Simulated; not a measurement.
Al₂Co

```
CELL_PARAMETERS angstrom
2.63101 0.00000 0.00000
-1.31550 2.27852 0.00000
0.00000 0.00000 7.91743
ATOMIC_POSITIONS crystal
Al 0.00000 0.00000 0.18576
Al 0.00000 0.00000 0.81424
Co 0.00000 0.00000 0.50000
```

Space group P6/mmm; a structure generated by program, which may or may not match a known phase; spin-polarised.

The calculation used DFT PBE, scalar-relativistic, plane waves, PAW.

Predict the valence pseudo-density, electron localisation function and spin density between the atoms.

Answer. Al–Co (2.49 Å): ρ is about 0.29 e/Å³ halfway; the ELF peaks at about 0.65 between the atoms.
Al–Al (2.63 Å): ρ is about 0.26 e/Å³ halfway; the ELF peaks at about 0.75 between the atoms.
Co–Co (2.63 Å): ρ at the midpoint is about 0.26 e/Å³; the ELF is about 0.30 at the midpoint: no localised pair shows between them.
The largest spin moments sit on Co: +1.6 μB in one cell of 3 atoms: parallel main moments, as they must be, since the calculation's own cell holds one magnetic site. The cell of the calculation (3 atoms) carries 1.5 μB of net spin moment.

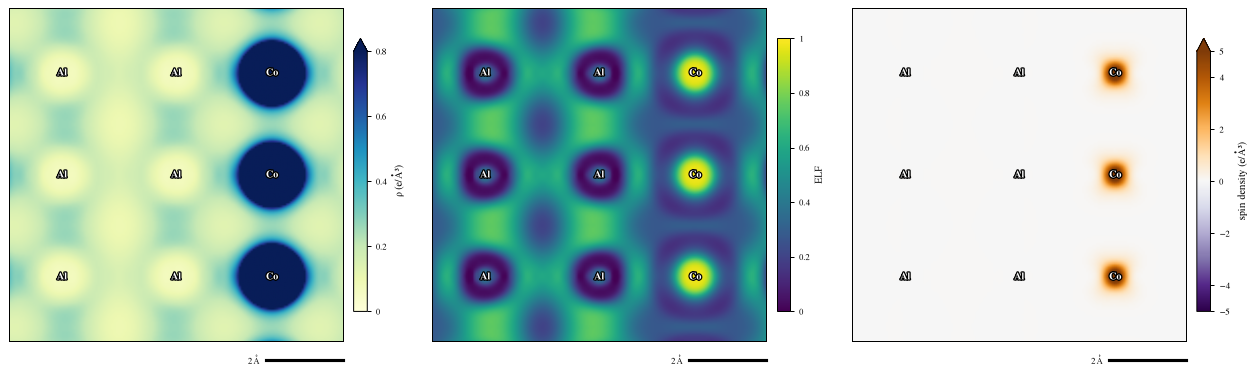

Computed valence pseudo-density, electron localisation function and spin density on the (11̄0) plane of the conventional cell, in this order. 

In a PAW calculation such maps are meaningful between the atoms, not at the nuclei.

Time and hardware: the PBE cell relaxation behind this (3 atoms in its input) took 1.9 min (wall time) on one thread of Arm Neoverse V2, with a peak memory of 0.58 GiB. Launch command: `dft run input.yaml --threads 1 --pin off --max-ram 2560MiB --backend cpu --events-out ev --progress --plain --runs-dir out`. The host was shared with other jobs. The program was a development build.
